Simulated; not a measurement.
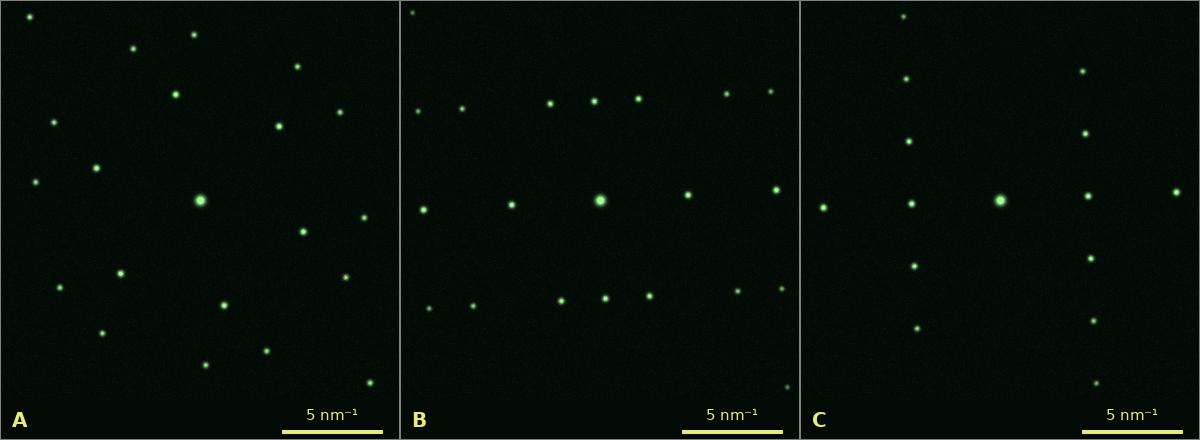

The patterns are kinematic simulations for 300 kV electrons (no multiple scattering; isotropic B = 0.5 Å²).

All three come from Cu, space group Pm-3n (No. 223), a = 4.53 Å. Structure: the end point of a relaxation with DFT, PBEsol, plane waves (420 eV) with PAW, scalar-relativistic; the starting structure was generated, so it need not be a known form of this composition.

### Assign the zone axes [110], [111], [210] to A, B and C.

A is [111]: hexagonal net of 0 -1 1 (itself too weak to see) at d = 3.20 Å and 1 -1 0 (itself too weak to see) at d = 3.20 Å, at 60.0°. B is [210]: rectangular net of 0 0 1 (itself extinct) at d = 4.53 Å and 1 -2 0 at d = 2.03 Å, at 90.0°. C is [110]: rectangular net of 1 -1 0 (itself too weak to see) at d = 3.20 Å and 0 0 2 at d = 2.26 Å, at 90.0°.

Timing: the PBEsol relaxation behind this (8 atoms in its input) needed 16 s of wall time on 4 threads of Arm Neoverse V2, with a peak memory of 0.56 GiB. The host was shared, and the program was a development build.
